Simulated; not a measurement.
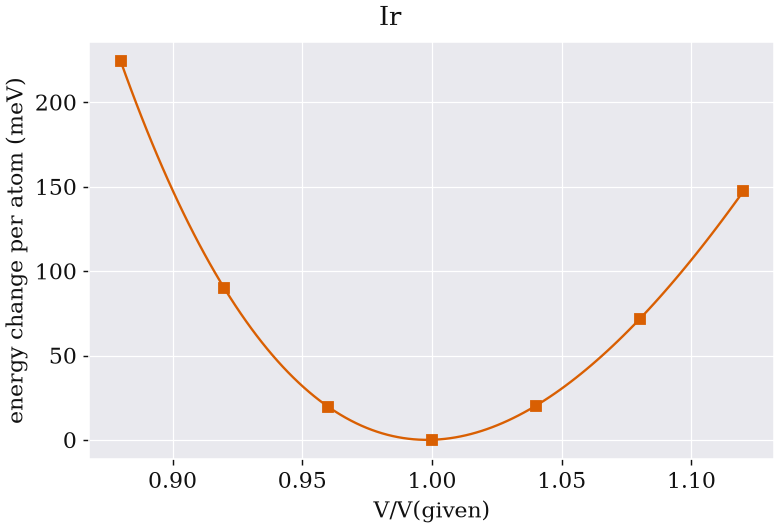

The picture above shows the energy change per atom against V/V(given) for Ir, space group Fd-3m (No. 227).

Structure:
```xyz
2
Lattice="0.0000 2.7851 2.7851 2.7851 0.0000 2.7851 2.7851 2.7851 0.0000" Properties=species:S:1:pos:R:3 pbc="T T T"
Ir    0.6963    0.6963    0.6963
Ir    4.8739    4.8739    4.8739
```

Method: plane-wave DFT, scalar-relativistic PAW made under PBE with cores redone for the functional, no dispersion; the given relaxed cell is scaled uniformly, energy at zero smearing counts from the unscaled cell, pressure at the given Fermi-Dirac smearing is positive in compression. Level: PBE, no spin polarisation.

wave cutoff 420 eV; smearing width 0.1 eV; k mesh 11×11×11.

V(given) is 21.60 Å³/atom.

This calculation gives: equilibrium volume 21.56 Å³/atom and bulk modulus 185 GPa.

Now the level changes from PBE to r2SCAN, each curve being scaled from that level's own relaxed cell. The second calculation uses wave cutoff 500 eV. What happens?

The equilibrium volume falls from 21.56 to 21.07 Å³/atom (−2.3 %) and the bulk modulus rises from 185 to 203 GPa (+10 %).

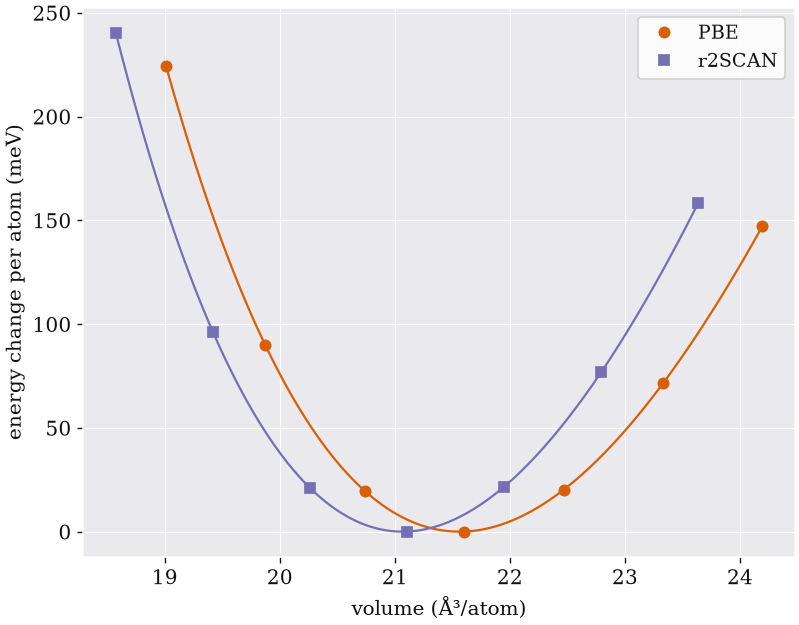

The two results together.

V0 and the bulk modulus come from third-order Birch–Murnaghan fits.

Wall time of the runs with 2 atoms in the input: PBE equation of state (7 runs), 3.2 to 6.2 s each; r2SCAN equation of state (7 runs), 5.9 to 14 s each. They ran on one thread of Intel Xeon Platinum 8259CL (Skylake/Cascade Lake). This isn't a like-for-like benchmark. The hosts were shared, and the program was a development build.
